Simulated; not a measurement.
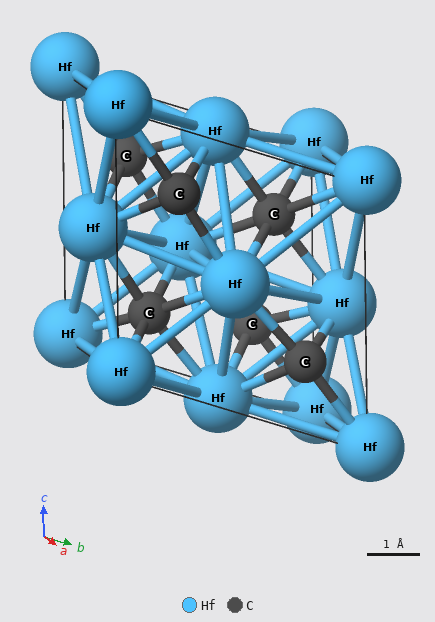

*The structure as given in the input (ball-and-stick view of the cell of the calculation, seen slightly off an axis).*

Single-point calculation, with input and output: HfC

HfC (P1, 8 atoms in the cell), computed with DFT, PBE, dispersion d3bj, plane waves, PAW, no spin polarisation.

The structure is a generated one, with these elements put on the sites of a known structure type; it need not be a known phase. Figures and captions count atoms from 1; the log counts them from 0 in places.

Output
```
Engine: dft, aarch64-unknown-linux-gnu
Pseudopotentials: kind: paw
Pseudopotential: Hf, paw, valence charge 26, recommended cutoff 420 eV (normal), Hf.paw
Pseudopotential: C, paw, valence charge 4, recommended cutoff 420 eV (normal), C.paw
Functional definition: PBE
  parameter kappa = 0.804
  parameter beta = 0.06672455060314922
  exchange = pbe_x(kappa = kappa, mu = beta*pi^2/3)
  correlation = pbe_c(beta = beta)
Crystal: 8 atoms, lattice volume = 83.670 Å³
Basis set: ecut = 420 eV, 1629 PW (Γ), exchange–correlation on 48×80×72 points (8 copies of the dense FFT grid, shifted against one another)
Bands: 72, of which v1, the nominal top of the filled ones, is band 60 counted from 1 (59 counted from 0)
Symmetry: 1 space group operations
Space group: P1 (ITA 1), of the structure as read, at distance tolerance 4.4e-5 Å
k-points: 101 of 200 (time reversal used)
Non-local potential: Hf, projectors of the file, l = 0: 3, l = 1: 2, l = 2: 2, l = 3: 3
Non-local potential: C, projectors of the file, l = 0: 2, l = 1: 2, l = 2: 1
PAW form: soft (Blöchl's): semilocal exchange-correlation on the pseudo side does not see the compensation charge
PAW one-centre angular grid: Hf, 590 points (default); XC on 64 Gauss nodes
PAW one-centre angular grid: C, 110 points (default); XC on 64 Gauss nodes
Initial density: superposition of atomic densities (neutral atoms: chi_scale 0, normalization atom), corrected by the library's trained network
Initial wavefunctions: pseudopotential atomic-orbital guess
Functional: x = pbe(κ = 0.804, μ = 0.2195149727645171), c = pbe(β = 0.06672455060314922)
SCF iter   1: F=—  HF=-63895.657096 eV  |F-HF|=—  |Δ(HF+E_count)|=         —  Δρ=2.67e-3  dr2=4.84e-3  ethr=1.77e-3  ⟨swp⟩=5.2  Hψ=22037  notcnv=0  defer=220
preconditioner: auto → Kerker (q_TF=auto, 2.897 Å⁻¹)  [metal: Δε(μ)=0.032 eV  Ē_g=17.683 eV  σ=0.100 eV  W_gap=0.08  n_scr=34 (ndim 8)  ℏωp=43.0 eV  f_vac=0.000  D(μ)=1.09/eV (n_scr^D=6)]
SCF iter   2: F=—  HF=-63895.656672 eV  |F-HF|=—  |Δ(HF+E_count)|=   4.24e-4  Δρ=1.58e-3  dr2=1.92e-3  ethr=4.03e-6  ⟨swp⟩=2.1  Hψ=12969  notcnv=0  defer=243
SCF iter   3: F=—  HF=-63895.656673 eV  |F-HF|=—  |Δ(HF+E_count)|=   9.27e-7  Δρ=3.32e-4  dr2=1.25e-4  ethr=1.60e-6  ⟨swp⟩=2.0  Hψ=12605  notcnv=0  defer=243
SCF iter   4: F=—  HF=-63895.656622 eV  |F-HF|=—  |Δ(HF+E_count)|=   5.01e-5  Δρ=2.26e-4  dr2=5.59e-5  ethr=1.04e-7  ⟨swp⟩=2.0  Hψ=12991  notcnv=0  defer=243
SCF iter   5: F=—  HF=-63895.656579 eV  |F-HF|=—  |Δ(HF+E_count)|=   4.38e-5  Δρ=9.62e-5  dr2=1.39e-5  ethr=4.66e-8  ⟨swp⟩=2.0  Hψ=11659  notcnv=0  defer=243
SCF iter   6: F=—  HF=-63895.656575 eV  |F-HF|=—  |Δ(HF+E_count)|=   3.24e-6  Δρ=2.68e-5  dr2=1.35e-6  ethr=1.16e-8  ⟨swp⟩=2.2  Hψ=12552  notcnv=0  defer=243
SCF iter   7: F=—  HF=-63895.656575 eV  |F-HF|=—  |Δ(HF+E_count)|=   2.76e-7  Δρ=1.03e-5  dr2=1.09e-7  ethr=1.13e-9  ⟨swp⟩=2.0  Hψ=13002  notcnv=0  defer=243
SCF iter   8: F=-63895.656575 eV  HF=-63895.656575 eV  |F-HF|=5.24e-8  |Δ(HF+E_count)|=   1.05e-7  Δρ=4.55e-6  dr2=2.06e-8  ethr=8.33e-11  ⟨swp⟩=11.0  Hψ=36956  notcnv=0
SCF 1 converged in 8 iterations: F = -63895.656575 eV  dr2 = 2.06e-8
  greatest PAW one-centre occupation: 0.998 electrons in one spin orbital (limit 2), on the Hf atom at site 1 (counted from 0), in its partial waves of l = 0
SCF converged after 8 iterations
Free energy (F): -63895.656575 eV
Harris-Foulkes:  -63895.656575 eV  (|F-HF|=5.24e-8)
Internal energy: -63895.620452 eV  (E = F + TS)
E sigma→0 (E₀):  -63895.638513 eV
Entropy (-TS):   -0.036123 eV (-4.515 meV/atom)
Fermi energy:    24.544559 eV
--- Per-component energies (eV) ---
  E_band       = 1016.288657
  E_kinetic    = 2115.294550
  E_local      = -18052.612153  (includes V_loc(G=0)·N_el)
  E_nonlocal   = -4856.105808
  E_hartree    = 8759.040009
  E_xc         = -1417.621490
  E_vxc        = -1336.644824  (∫ρ·V_xc dr)
  E_paw        = -28124.061662  (= ΣΔE_a)
  E_vpaw       = 5628.286379  (= ΣTr[D̂ρ^β])
  E_aug_tail   = 0.000024  (compensation charges beyond the density's cutoff)
  E_ewald      = -22316.082022
  E_disp       = -3.471900  (pairwise vdW)
  E_smearing   = -0.036123  (= −TS)
  E_closure    = -0.000000  (closes the sum)
  Σ components = -63895.656575   (vs F -63895.656575, Δ=0.00e0)
--- Forces (eV/Å), atoms counted from 1 ---
  atom   1  Hf    -3.26635881    -1.56613017    -5.61571240
  atom   2  Hf     2.84833040     0.03749969     3.64826003
  atom   3  Hf     3.93332727     2.64659154    -1.57879660
  atom   4  Hf     0.33686527     0.28462127    -0.44494221
  atom   5  C     -0.57544675    -0.39626371     0.15600603
  atom   6  C     -2.65222109    -1.03860073    -0.44578511
  atom   7  C     -0.09809929     0.25778620     3.62437164
  atom   8  C     -0.52636882    -0.22547694     0.65657570
  max |Σ_I F_I| component: 2.82e-5 eV/Å
--- Stress (GPa, compression-positive) ---
       67.060179      -2.497936       1.832982
       -2.497936      43.373948       6.491797
        1.832982       6.491797      70.110613
  P = ⅓ Tr σ = 60.1816 GPa (601.816 kbar)
--- Band table (eV; the first three rows and the last of 101) ---
  k-point 0: bands = ["-36.0101", "-35.9150", "-35.8753", "-35.8196", "-5.7480", "-5.6688", "-5.5093", "-4.7934", "-4.7697", "-4.5698", "-4.5044", "-4.4876", "-4.4468", "-4.3975", "-4.3592", "-4.3117", "11.3264", "13.1579", "13.8646", "13.8685", "14.0675", "14.0779", "14.0875", "14.0966", "14.1066", "14.1150", "14.1342", "14.1465", "14.1507", "14.1598", "14.1680", "14.1711", "14.1880", "14.2115", "14.2121", "14.2160", "14.2245", "14.2372", "14.2425", "14.2615", "14.2687", "14.2718", "14.2820", "14.2857", "14.2942", "14.3187", "15.9821", "16.3938", "17.5511", "17.9301", "20.4406", "20.6754", "20.8720", "21.1500", "21.7814", "21.9120", "24.2038", "24.5850", "24.7041", "25.1979", "25.3813", "25.9143", "26.4297", "26.5572", "28.4963", "29.1465", "29.8027", "30.2026", "30.5149", "30.7789", "30.9849", "31.1744"]
  k-point 1: bands = ["-36.0000", "-35.9233", "-35.8733", "-35.8237", "-5.6358", "-5.5506", "-5.4339", "-4.9110", "-4.7511", "-4.6248", "-4.5264", "-4.5095", "-4.4751", "-4.4583", "-4.3910", "-4.3614", "11.7693", "13.3906", "13.8239", "13.8562", "14.0767", "14.0853", "14.0929", "14.0987", "14.1094", "14.1197", "14.1377", "14.1447", "14.1513", "14.1544", "14.1657", "14.1721", "14.2035", "14.2075", "14.2117", "14.2186", "14.2225", "14.2305", "14.2435", "14.2547", "14.2605", "14.2724", "14.2754", "14.2905", "14.3108", "14.3400", "15.1820", "15.5042", "18.4633", "18.8479", "20.6674", "20.9676", "21.2165", "21.3961", "21.6530", "21.7277", "23.2380", "23.8112", "24.0485", "24.1618", "25.1006", "26.0817", "26.6943", "27.1637", "28.6517", "28.9845", "29.4166", "29.8587", "30.2924", "30.5340", "31.0230", "31.4177"]
  k-point 2: bands = ["-35.9823", "-35.9397", "-35.8650", "-35.8336", "-5.5032", "-5.3750", "-5.2414", "-5.0114", "-4.8854", "-4.7095", "-4.6588", "-4.5643", "-4.4927", "-4.4574", "-4.4164", "-4.3843", "12.6916", "13.3451", "13.6650", "13.8374", "14.0948", "14.1002", "14.1025", "14.1043", "14.1200", "14.1298", "14.1353", "14.1408", "14.1429", "14.1523", "14.1629", "14.1672", "14.1852", "14.1941", "14.2159", "14.2203", "14.2261", "14.2300", "14.2418", "14.2482", "14.2512", "14.2578", "14.2719", "14.2829", "14.3007", "14.3171", "14.7245", "14.8823", "19.3584", "20.2073", "20.3649", "21.1159", "21.3706", "21.5039", "21.7786", "22.0468", "22.3789", "22.6131", "22.8166", "23.1599", "25.6986", "26.7370", "27.0406", "27.3828", "27.6630", "28.4156", "28.6748", "29.0943", "30.5700", "31.0869", "31.5257", "31.9548"]
  k-point 100: bands = ["-35.9373", "-35.9029", "-35.8236", "-35.8116", "-5.7125", "-5.6677", "-5.5621", "-5.5017", "-4.9281", "-4.8751", "-4.8062", "-4.7578", "-4.5453", "-4.4994", "-4.4743", "-4.4192", "13.1475", "13.2146", "13.8588", "13.8841", "14.0987", "14.1024", "14.1068", "14.1256", "14.1311", "14.1381", "14.1426", "14.1613", "14.1667", "14.1691", "14.1741", "14.1884", "14.1901", "14.1955", "14.2092", "14.2211", "14.2301", "14.2371", "14.2564", "14.2620", "14.2647", "14.2718", "14.2765", "14.2805", "14.2902", "14.2944", "16.1548", "16.4624", "17.5364", "17.7554", "20.4302", "20.8167", "20.8770", "21.1050", "21.6179", "21.8295", "22.3798", "22.4250", "24.1896", "24.5649", "24.6601", "24.8688", "29.9045", "30.2150", "30.5597", "30.6653", "30.8105", "30.9978", "31.2648", "31.4689", "32.0759", "32.4194"]
```

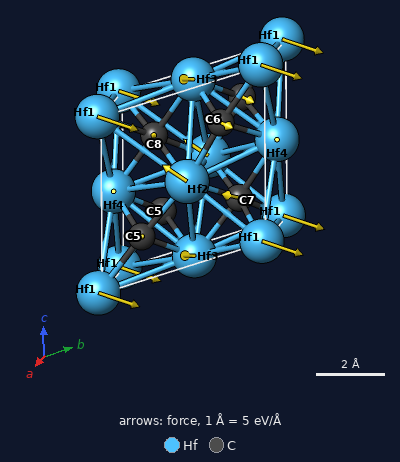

*Forces on the atoms as yellow arrows (ball-and-stick view of the cell of the calculation, set on other vectors, seen slightly off an axis; atoms are numbered from 1 in the order of the input).*

The largest act on Hf1 (6.68 eV/Å); Hf3 (5.00 eV/Å); Hf2 (4.63 eV/Å); C7 (3.63 eV/Å), among others. The geometry is not a stationary point of this energy.

The run was set up as follows.

The input
```yaml
crystal:
  lattice:
    - [-2.17195349, -0.06179842, 2.16788895]
    - [2.14003938, -4.48270563, 2.25957069]
    - [2.19853937, 4.41760877, 2.07087798]
  atoms:
    - { symbol: Hf, position: [0.003602, 0.010174, 0.022084] }
    - { symbol: Hf, position: [0.980159, 0.479378, 0.479338] }
    - { symbol: Hf, position: [0.548453, 0.000601, 0.493938] }
    - { symbol: Hf, position: [0.503732, 0.506008, 0.991485] }
    - { symbol: C, position: [0.00271, 0.252166, 0.756759] }
    - { symbol: C, position: [0.997648, 0.754299, 0.269324] }
    - { symbol: C, position: [0.4678, 0.239253, 0.23028] }
    - { symbol: C, position: [0.476778, 0.74528, 0.744243] }
kpoints:
  mp_grid: { grid: [8, 5, 5], shift: [0.0, 0.5, 0.0] }
magnetization:
  spin_polarized: false
scf:
  occupations: { method: fermi_dirac }
hamiltonian:
  pseudopotentials: { kind: paw }
  xc: pbe
  dispersion: d3bj
basis:
  ecutwfc: 420
output:
  forces: true
  stress: true
  eigenvalues: true
```

Run as:
```bash
dft run input.yaml --threads 1 --pin off --max-ram 2560MiB --backend cpu --events-out ev --progress --plain --runs-dir out
```

Key numbers

| quantity | value |
| --- | --- |
| outcome | converged |
| space group (tolerance 0.01 Å) | P1 (1) |
| electrons treated | 120 |
| free energy | −63895.6566 eV |
| Fermi energy | 24.545 eV |
| pressure | 60.18 GPa |
| largest force (length of the vector) | 6.683 eV/Å |
| hardware | 1 thread of Arm Neoverse V1, 24 GiB of memory available, shared host |
| wall time | 73 s |
| peak memory | 0.66 GiB |

Remarks

Settings noted for this run: hamiltonian.dispersion set to d3bj; kpoints.mp_grid.grid set to [8, 5, 5] (from [6, 4, 4]). Spin–orbit coupling is left out, which matters for Hf. The cell is under a pressure of 60 GPa at this level, so it is not at its volume of zero pressure.
